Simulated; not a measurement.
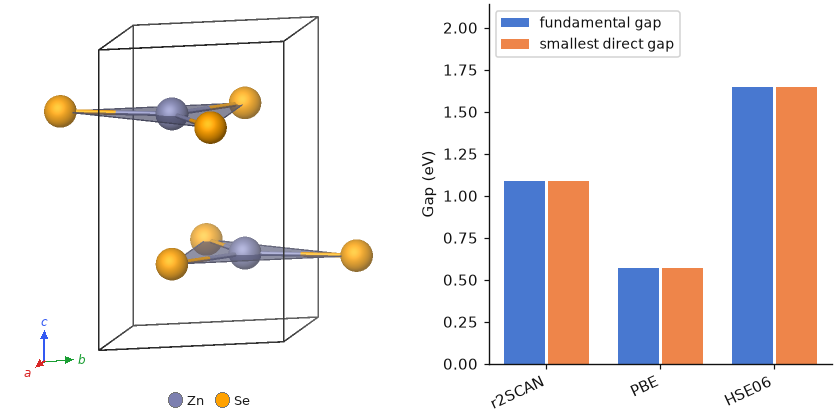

Gaps of ZnSe, space group P6_3/mmc (No. 194), 4 atoms in the cell, h-MgO (five-fold) type, uniaxial (z) strain +3.7%, at several levels of theory on one cell (plane waves and PAW; edges over the mesh and the special points).

Question: How does the gap depend on the level, and does its kind change?

Answer: In rising order: PBE 0.57 eV, r2SCAN 1.09 eV and HSE06 1.65 eV. It is direct at every level.

Run times: 3 timed runs behind this (inputs of 4 atoms) took 3.5 s to 1.7 min of wall time each, on 4 threads (processor not recorded). The program was a development build.
